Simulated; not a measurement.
Run report: GeSi16, geometry relaxation (part 2 of 2)

Continued. System: GeSi16 (defect cell, 17 atoms in the cell). Method: DFT PBE, scalar-relativistic, plane waves, PAW, PAW set soft_1, no spin polarisation; cutoff 420 eV, 2×2×2 k-mesh, Gaussian smearing of 0.05 eV. It belongs to a series of runs on one base structure; here: end point B relaxed.

Geometry of the input (Å; fractional positions):
```
0.0000  5.4300  5.4300
5.4300  0.0000  5.4300
5.4300  5.4300  0.0000
Si 0.0000  0.0000  0.0000
Si 0.1250  0.1250  0.1250
Si -0.0000  0.0000  0.5000
Si 0.1250  0.1250  0.6250
Si -0.0000  0.5000  0.0000
Si 0.1250  0.6250  0.1250
Si -0.0000  0.5000  0.5000
Si 0.1250  0.6250  0.6250
Si 0.5000  -0.0000  0.0000
Si 0.6250  0.1250  0.1250
Si 0.5000  0.0000  0.5000
Si 0.6250  0.1250  0.6250
Si 0.5000  0.5000  0.0000
Si 0.6250  0.6250  0.1250
Si 0.5000  0.5000  0.5000
Si 0.6250  0.6250  0.6250
Ge 0.5494  0.3156  0.3197
```

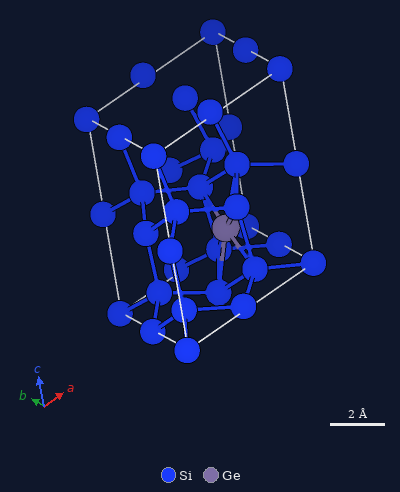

*The geometry at step 3 of the log (ball-and-stick view of the cell of the calculation, seen slightly off an axis).*

## Output, continued
```
SCF iter   1: F=—  HF=-14463.013362 eV  |F-HF|=—  |Δ(HF+E_count)|=         —  Δρ=6.93e-4  dr2=1.43e-3  ethr=2.65e-5  ⟨swp⟩=3.1  Hψ=1007  notcnv=0  defer=78
preconditioner: auto → Resta (q_TF=auto, 2.156 Å⁻¹)  ε∞=5.6  [insulator: Δε(μ)=0.143 eV  Ē_g=7.964 eV  σ=0.050 eV  W_gap=0.96  n_scr=58 (ndim 8)  ℏωp=17.1 eV  f_vac=0.000  D(μ)=1.09/eV (n_scr^D=0)  ε∞_Penn≈5.6]
SCF iter   2: F=—  HF=-14463.013190 eV  |F-HF|=—  |Δ(HF+E_count)|=   1.72e-4  Δρ=3.93e-4  dr2=3.64e-4  ethr=1.84e-6  ⟨swp⟩=1.1  Hψ=521  notcnv=0  defer=78
SCF iter   3: F=—  HF=-14463.013148 eV  |F-HF|=—  |Δ(HF+E_count)|=   4.26e-5  Δρ=5.36e-5  dr2=9.27e-6  ethr=4.67e-7  ⟨swp⟩=2.1  Hψ=625  notcnv=0  defer=78
SCF iter   4: F=—  HF=-14463.013119 eV  |F-HF|=—  |Δ(HF+E_count)|=   2.90e-5  Δρ=1.26e-5  dr2=6.12e-7  ethr=1.19e-8  ⟨swp⟩=2.0  Hψ=680  notcnv=0  defer=78
SCF iter   5: F=—  HF=-14463.013118 eV  |F-HF|=—  |Δ(HF+E_count)|=   3.01e-7  Δρ=5.76e-6  dr2=1.10e-7  ethr=1.28e-10  ⟨swp⟩=9.9  Hψ=2827  notcnv=0
SCF iter   6: F=-14463.013118 eV  HF=-14463.013118 eV  |F-HF|=9.64e-9  |Δ(HF+E_count)|=   5.47e-8  Δρ=1.66e-6  dr2=1.04e-8  ethr=1.28e-10  ⟨swp⟩=8.9  Hψ=2501  notcnv=0
SCF 6 converged in 6 iterations: F = -14463.013118 eV  dr2 = 1.04e-8
relax step   6: F+E_penalty+E_count = -14463.01311833 eV  Δ(F+E_penalty+E_count) = -7.956e-4 eV  max|allowed force component| = 1.139e-2 eV/Å  Δτ_max = 0.0210 Å  (6 SCF iters, accepted)
NSCF: frozen V_eff on 8 k-points
the band table was solved once a step of the walk had ended and its energy, with any forces and stress, was formed, with the checks that follow a solve (2729 applications of the Hamiltonian). They found nothing against the state; the energy, forces and stress were not computed again (output.eigenvalues in the input reference)
SCF converged after 6 iterations
Free energy (F): -14463.013118 eV
Harris-Foulkes:  -14463.013118 eV  (|F-HF|=9.64e-9)
Internal energy: -14463.011923 eV  (E = F + TS)
E sigma→0 (E₀):  -14463.012521 eV
Entropy (-TS):   -0.001195 eV (-0.070 meV/atom)
Fermi energy:    7.280622 eV
--- Per-component energies (eV) ---
  E_band       = -41.683334
  E_kinetic    = 755.509893
  E_local      = -3452.125536  (includes V_loc(G=0)·N_el)
  E_nonlocal   = 580.430699
  E_hartree    = 1610.879177
  E_xc         = -979.969582
  E_vxc        = -835.696153  (∫ρ·V_xc dr)
  E_paw        = -10195.360352  (= ΣΔE_a)
  E_vpaw       = -311.561426  (= ΣTr[D̂ρ^β])
  E_aug_tail   = 0.000625  (compensation charges beyond the density's cutoff)
  E_ewald      = -2782.376847
  E_smearing   = -0.001195  (= −TS)
  E_closure    = 0.000000  (closes the sum)
  Σ components = -14463.013118   (vs F -14463.013118, Δ=0.00e0)
--- Forces (eV/Å), atoms counted from 1 ---
  atom   1  Si    -0.00518070     0.00041896    -0.00043860
  atom   2  Si     0.00772310    -0.01139279    -0.00796256
  atom   3  Si    -0.00000714     0.00288746     0.00007326
  atom   4  Si    -0.00146600     0.00135181    -0.00655203
  atom   5  Si     0.00046143     0.00046148     0.00502100
  atom   6  Si    -0.00165192    -0.00726688     0.00163355
  atom   7  Si    -0.00949572     0.00847820     0.00942710
  atom   8  Si     0.00650743     0.00135263     0.00145021
  atom   9  Si    -0.00019241     0.00021602     0.00020942
  atom  10  Si     0.00369290     0.00836914     0.00612937
  atom  11  Si     0.00700001    -0.00356958     0.00166248
  atom  12  Si    -0.00550485    -0.00372416     0.00568137
  atom  13  Si     0.00625493     0.00110655    -0.00603749
  atom  14  Si    -0.00593996     0.00835699    -0.00370325
  atom  15  Si    -0.00169879    -0.00360484    -0.00681843
  atom  16  Si     0.00637337    -0.00621960    -0.00638554
  atom  17  Ge    -0.00688014     0.00278446     0.00661462
  max |Σ_I F_I| component: 5.85e-6 eV/Å
--- Band table (eV; the first three rows and the last of 8) ---
  k-point 0: bands = ["-17.2926", "-17.2926", "-17.1575", "-17.1575", "-17.1489", "-5.6998", "-3.3255", "-2.9403", "-2.9401", "-2.7874", "-2.1108", "-1.2215", "-1.0636", "-1.0635", "-0.9468", "-0.9467", "-0.7404", "-0.1232", "0.0148", "0.0149", "3.1512", "3.4330", "3.4330", "4.1392", "4.1392", "4.2849", "5.0762", "5.1391", "5.1391", "5.2253", "5.6428", "5.6429", "5.7593", "5.7593", "6.0168", "6.2618", "6.8488", "6.8726", "6.8727", "7.3588", "7.3591", "7.7090", "7.7092", "8.1953", "8.2095", "8.4003", "8.4004", "8.5579", "8.5582", "9.2608", "9.4716", "9.7887", "9.9467", "9.9469", "9.9944", "9.9946"]
  k-point 1: bands = ["-17.2926", "-17.2926", "-17.1575", "-17.1575", "-17.1489", "-5.2738", "-4.3774", "-3.0134", "-2.7376", "-2.5516", "-2.4073", "-2.3691", "-2.2485", "-0.2169", "-0.0874", "0.3132", "0.5092", "0.5983", "0.6608", "1.5451", "2.6272", "2.7057", "2.9239", "3.0678", "3.3441", "3.4462", "3.4607", "4.3590", "4.4083", "4.5336", "4.6564", "4.7467", "4.9208", "5.8622", "5.9720", "5.9818", "6.0705", "6.6566", "6.9831", "7.6688", "8.1573", "8.3082", "8.5210", "8.7257", "8.7725", "9.8586", "9.8722", "10.1409", "10.2571", "10.3790", "10.7451", "10.9331", "10.9784", "11.0270", "11.4384", "11.5411"]
  k-point 2: bands = ["-17.2926", "-17.2926", "-17.1575", "-17.1575", "-17.1489", "-5.2738", "-4.3775", "-3.0134", "-2.7375", "-2.5516", "-2.4072", "-2.3691", "-2.2484", "-0.2164", "-0.0880", "0.3132", "0.5092", "0.5982", "0.6607", "1.5450", "2.6272", "2.7057", "2.9241", "3.0679", "3.3443", "3.4464", "3.4607", "4.3591", "4.4084", "4.5335", "4.6565", "4.7467", "4.9206", "5.8625", "5.9715", "5.9818", "6.0704", "6.6568", "6.9831", "7.6685", "8.1576", "8.3082", "8.5210", "8.7256", "8.7721", "9.8589", "9.8721", "10.1409", "10.2570", "10.3790", "10.7446", "10.9335", "10.9783", "11.0268", "11.4383", "11.5414"]
  k-point 7: bands = ["-17.2926", "-17.2926", "-17.1575", "-17.1575", "-17.1489", "-5.2738", "-4.3775", "-3.0134", "-2.7375", "-2.5516", "-2.4072", "-2.3691", "-2.2484", "-0.2164", "-0.0880", "0.3132", "0.5092", "0.5982", "0.6607", "1.5450", "2.6272", "2.7057", "2.9241", "3.0679", "3.3443", "3.4464", "3.4607", "4.3591", "4.4084", "4.5335", "4.6565", "4.7467", "4.9206", "5.8625", "5.9715", "5.9818", "6.0704", "6.6568", "6.9831", "7.6685", "8.1577", "8.3082", "8.5210", "8.7256", "8.7721", "9.8589", "9.8721", "10.1409", "10.2569", "10.3790", "10.7445", "10.9335", "10.9782", "11.0268", "11.4382", "11.5414"]
--- Relaxed structure (6 steps of the walk, 6 accepted, 0 SCFs on fresh bases) ---
  F+E_penalty+E_count = -14463.01311833 eV   max|allowed force component| = 1.139e-2 eV/Å
  atoms:
    - { symbol: Si, position: [-0.014473425949044045, -0.001798209413566584, -0.0014807206893602352] }
    - { symbol: Si, position: [0.05302989056535391, 0.14884402381860862, 0.14931643836188796] }
    - { symbol: Si, position: [-0.014440077702299695, -0.0018908537225007325, 0.5182442026552676] }
    - { symbol: Si, position: [0.13739229056081795, 0.10671011626951402, 0.6281616420001309] }
    - { symbol: Si, position: [-0.014471096445076603, 0.5177858865917725, -0.001487363541321396] }
    - { symbol: Si, position: [0.1373585358246514, 0.6278291626173023, 0.10701203372855062] }
    - { symbol: Si, position: [0.0745033912607807, 0.47507326735908534, 0.475370661648031] }
    - { symbol: Si, position: [0.13739461369037592, 0.6277595301015426, 0.6281564900867376] }
    - { symbol: Si, position: [0.4321117249017798, 0.022588890262755512, 0.022719621081374375] }
    - { symbol: Si, position: [0.6137241920345993, 0.11376757532143938, 0.11376203764888843] }
    - { symbol: Si, position: [0.5094883870856257, -0.035148081254497976, 0.512820270910807] }
    - { symbol: Si, position: [0.6137619579639924, 0.11366613467211861, 0.6589049267508336] }
    - { symbol: Si, position: [0.5094733219427785, 0.5127474966214709, -0.034969274549312424] }
    - { symbol: Si, position: [0.6137267783031124, 0.6587568833838857, 0.11375487206942847] }
    - { symbol: Si, position: [0.5094893935075259, 0.5128447862004618, 0.5128263825402274] }
    - { symbol: Si, position: [0.6945322077958876, 0.6017725190375732, 0.6019344577586737] }
    - { symbol: Ge, position: [0.5567581546591394, 0.31431947213303496, 0.31462454153915614] }
```

## Trajectory as extended XYZ (Å, eV, eV/Å), 6 frames, from step=1 to step=6
```
17
Lattice="0.0000 5.4300 5.4300 5.4300 0.0000 5.4300 5.4300 5.4300 0.0000" Properties=species:S:1:pos:R:3:forces:R:3 step=1 energy=-14461.44581
Si    0.0000    0.0000    0.0000   -0.0216   0.1052   0.1040
Si    1.3575    1.3575    1.3575    0.1137  -0.1139  -0.1137
Si    2.7150    2.7150    0.0000   -0.1083   0.0308   0.1084
Si    4.0725    4.0725    1.3575    0.1044  -0.1033  -0.1011
Si    2.7150    0.0000    2.7150   -0.1043   0.1055   0.0222
Si    4.0725    1.3575    4.0725    0.1020  -0.0900  -0.1019
Si    5.4300    2.7150    2.7150   -0.1157   0.1135   0.1155
Si    6.7875    4.0725    4.0725    0.1020  -0.1035  -0.1045
Si    0.0000    2.7150    2.7150    0.2569  -0.2466  -0.2562
Si    1.3575    4.0725    4.0725   -2.6056  -0.4817  -0.4436
Si    2.7150    5.4300    2.7150   -0.7101   0.6454  -2.9879
Si    4.0725    6.7875    4.0725    0.5248   2.9131  -0.5277
Si    2.7150    2.7150    5.4300   -0.6023  -2.6972   0.5982
Si    4.0725    4.0725    6.7875    0.4461  -0.4871   2.6250
Si    5.4300    5.4300    5.4300    3.0099   0.6534   0.7140
Si    6.7875    6.7875    6.7875   -0.2742   0.2884   0.2751
Ge    3.4497    4.7188    4.6969   -0.1177  -0.5320   0.0742
17
Lattice="0.0000 5.4300 5.4300 5.4300 0.0000 5.4300 5.4300 5.4300 0.0000" Properties=species:S:1:pos:R:3:forces:R:3 step=2 energy=-14462.61485
Si   -0.0086   -0.0105   -0.0123    0.0644  -0.0359  -0.0352
Si    1.4218    1.2939    1.2932    0.1579  -0.1557  -0.1577
Si    2.7259    2.7258   -0.0108    0.0361  -0.0653  -0.0362
Si    4.0614    4.0853    1.3377   -0.0253   0.0241   0.0561
Si    2.7273   -0.0104    2.7237    0.0353  -0.0360  -0.0645
Si    4.0604    1.3404    4.0848   -0.0267   0.0549   0.0266
Si    5.3597    2.7864    2.7853   -0.1760   0.1811   0.1763
Si    6.8075    4.0852    4.0836   -0.0562   0.0240   0.0251
Si    0.0807    2.6347    2.6343   -0.0080   0.0011   0.0075
Si    1.2864    4.0381    4.0401   -0.9987  -0.2443  -0.2273
Si    2.6784    5.4634    2.6351   -0.3488   0.3340  -1.2079
Si    4.1048    6.8605    4.0400    0.2627   1.1166  -0.2640
Si    2.6792    2.6375    5.4656   -0.3064  -1.0903   0.3055
Si    4.1047    4.0381    6.8587    0.2285  -0.2467   1.0063
Si    5.5101    5.4635    5.4665    1.2164   0.3370   0.3510
Si    6.6997    6.8765    6.8754    0.0064  -0.0160  -0.0070
Ge    3.4501    4.7106    4.6959   -0.0615  -0.1829   0.0453
17
Lattice="0.0000 5.4300 5.4300 5.4300 0.0000 5.4300 5.4300 5.4300 0.0000" Properties=species:S:1:pos:R:3:forces:R:3 step=3 energy=-14462.97448
Si   -0.0069   -0.0539   -0.0557   -0.0151   0.0050   0.0002
Si    1.5234    1.1925    1.1917    0.1440  -0.1487  -0.1443
Si    2.7689    2.7245   -0.0538   -0.0021   0.0100   0.0025
Si    4.0198    4.1268    1.3336    0.0082  -0.0022  -0.0065
Si    2.7707   -0.0538    2.7220   -0.0001   0.0052   0.0147
Si    4.0181    1.3367    4.1270    0.0081  -0.0129  -0.0077
Si    5.2514    2.8950    2.8937   -0.1827   0.1772   0.1824
Si    6.8116    4.1267    4.1252    0.0060  -0.0022  -0.0078
Si    0.1779    2.5377    2.5372   -0.0720   0.0690   0.0718
Si    1.2408    3.9816    3.9846    0.0065  -0.0174  -0.0230
Si    2.6198    5.5216    2.5755   -0.0423   0.0435  -0.0520
Si    4.1606    6.9090    3.9841    0.0376   0.0144  -0.0374
Si    2.6208    2.5806    5.5240   -0.0272  -0.0299   0.0274
Si    4.1602    3.9815    6.9046    0.0243  -0.0184  -0.0052
Si    5.5698    5.5216    5.5250    0.0538   0.0446   0.0436
Si    6.5958    6.9803    6.9793    0.0926  -0.0966  -0.0928
Ge    3.4470    4.7104    4.6988   -0.0396  -0.0404   0.0342
17
Lattice="0.0000 5.4300 5.4300 5.4300 0.0000 5.4300 5.4300 5.4300 0.0000" Properties=species:S:1:pos:R:3:forces:R:3 step=4 energy=-14462.99683
Si   -0.0111   -0.0896   -0.0904   -0.1357  -0.0475  -0.0443
Si    1.6356    1.0800    1.0795   -0.1088   0.1162   0.1093
Si    2.8056    2.7269   -0.0905    0.0473   0.1340  -0.0475
Si    3.9859    4.1600    1.3353   -0.0402   0.0375  -0.1365
Si    2.8055   -0.0896    2.7262    0.0443  -0.0477   0.1356
Si    3.9863    1.3358    4.1588   -0.0412  -0.1351   0.0410
Si    5.1460    2.9995    2.9991    0.1085  -0.0991  -0.1079
Si    6.8098    4.1600    4.1592    0.1365   0.0375   0.0399
Si    0.2511    2.4659    2.4641    0.1049  -0.0998  -0.1045
Si    1.2483    3.9450    3.9447   -0.1900   0.0352   0.0340
Si    2.5853    5.5588    2.5890    0.0681  -0.0589  -0.1801
Si    4.2018    6.8991    3.9432   -0.0419   0.1883   0.0422
Si    2.5875    2.5917    5.5575    0.0567  -0.1841  -0.0564
Si    4.2004    3.9448    6.8969   -0.0344   0.0359   0.1899
Si    5.5562    5.5590    5.5598    0.1798  -0.0596  -0.0684
Si    6.5351    7.0420    7.0401   -0.1351   0.1432   0.1356
Ge    3.4205    4.7293    4.7248   -0.0188   0.0041   0.0179
17
Lattice="0.0000 5.4300 5.4300 5.4300 0.0000 5.4300 5.4300 5.4300 0.0000" Properties=species:S:1:pos:R:3:forces:R:3 step=5 energy=-14463.01232
Si   -0.0176   -0.0893   -0.0903   -0.0140  -0.0120  -0.0112
Si    1.6264    1.0887    1.0886   -0.0014   0.0043   0.0016
Si    2.8049    2.7326   -0.0899    0.0119   0.0151  -0.0120
Si    3.9882    4.1572    1.3237   -0.0100   0.0114  -0.0001
Si    2.8054   -0.0893    2.7326    0.0112  -0.0120   0.0141
Si    3.9881    1.3251    4.1569   -0.0101  -0.0007   0.0102
Si    5.1486    2.9974    2.9965    0.0221  -0.0209  -0.0221
Si    6.8214    4.1572    4.1568    0.0000   0.0114   0.0101
Si    0.2535    2.4636    2.4616   -0.0189   0.0179   0.0188
Si    1.2359    3.9483    3.9468   -0.0025  -0.0024  -0.0033
Si    2.5933    5.5530    2.5762   -0.0285   0.0302  -0.0310
Si    4.1986    6.9114    3.9465    0.0031   0.0005  -0.0030
Si    2.5933    2.5789    5.5518   -0.0284  -0.0325   0.0284
Si    4.1983    3.9483    6.9092    0.0033  -0.0023   0.0023
Si    5.5690    5.5530    5.5518    0.0309   0.0303   0.0287
Si    6.5281    7.0489    7.0471    0.0385  -0.0406  -0.0387
Ge    3.4143    4.7337    4.7309   -0.0075   0.0025   0.0072
17
Lattice="0.0000 5.4300 5.4300 5.4300 0.0000 5.4300 5.4300 5.4300 0.0000" Properties=species:S:1:pos:R:3:forces:R:3 step=6 energy=-14463.01312
Si   -0.0178   -0.0866   -0.0884   -0.0052   0.0004  -0.0004
Si    1.6190    1.0987    1.0962    0.0077  -0.0114  -0.0080
Si    2.8038    2.7357   -0.0887    0.0000   0.0029   0.0001
Si    3.9904    4.1570    1.3255   -0.0015   0.0014  -0.0066
Si    2.8035   -0.0867    2.7330    0.0005   0.0005   0.0050
Si    3.9902    1.3269    4.1550   -0.0017  -0.0073   0.0016
Si    5.1609    2.9858    2.9842   -0.0095   0.0085   0.0094
Si    6.8196    4.1569    4.1548    0.0065   0.0014   0.0014
Si    0.2460    2.4697    2.4690   -0.0002   0.0002   0.0002
Si    1.2355    3.9503    3.9503    0.0037   0.0084   0.0061
Si    2.5938    5.5511    2.5757    0.0070  -0.0036   0.0017
Si    4.1951    6.9106    3.9499   -0.0055  -0.0037   0.0057
Si    2.5943    2.5766    5.5507    0.0063   0.0011  -0.0060
Si    4.1947    3.9502    6.9096   -0.0059   0.0084  -0.0037
Si    5.5694    5.5512    5.5513   -0.0017  -0.0036  -0.0068
Si    6.5361    7.0398    7.0389    0.0064  -0.0062  -0.0064
Ge    3.4152    4.7316    4.7300   -0.0069   0.0028   0.0066
```

## Results in brief

| quantity | value |
| --- | --- |
| outcome | converged |
| electrons treated | 78 |
| free energy | −14463.0131 eV |
| Fermi energy | 7.281 eV |
| final volume | 320.21 Å³ |
| largest force (length of the vector) at the end | 0.016 eV/Å |
| hardware | 1 thread of AMD EPYC 7571, 64 GiB of memory available, shared host |
| wall time | 2.1 min |
| peak memory | 0.61 GiB |

## Notes

The k-point mesh may be coarse for a cell of this size, so the results may not be converged.
